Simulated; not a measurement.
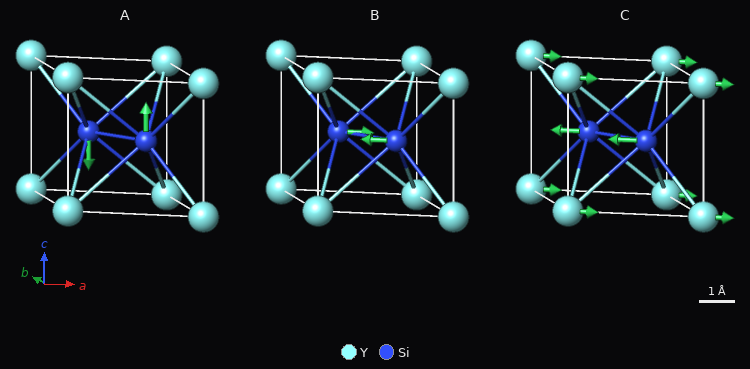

Modes of crystalline YSi$_{2}$ (a generated structure), space group P6/mmm (No. 191), at the zone centre (one member of each degenerate set). The green arrows are the displacements of the atoms (eigenvector over the root of the mass), of arbitrary overall length and sign. The picture is a ball-and-stick view of the cell of the calculation, seen slightly off an axis.

The calculation used DFT PBE, scalar-relativistic, plane waves, PAW.

The frequencies depend somewhat on the k-mesh and the smearing.

> Give the symmetry species and the selection rules of each.

A is B₁g, silent by symmetry (neither infrared- nor Raman-active) (125 cm⁻¹). B is E₂g, Raman-active by symmetry (401 cm⁻¹). C is E₁u, infrared-active by symmetry (169 cm⁻¹). The crystal has a centre of inversion, so no mode is both. In a metal the free carriers screen the infrared response.

Timing: the PBE phonon run behind this took 12 min of wall time on one thread of Arm Neoverse N1, with a peak memory of 0.86 GiB. The host was shared with other jobs. The program was a development build.
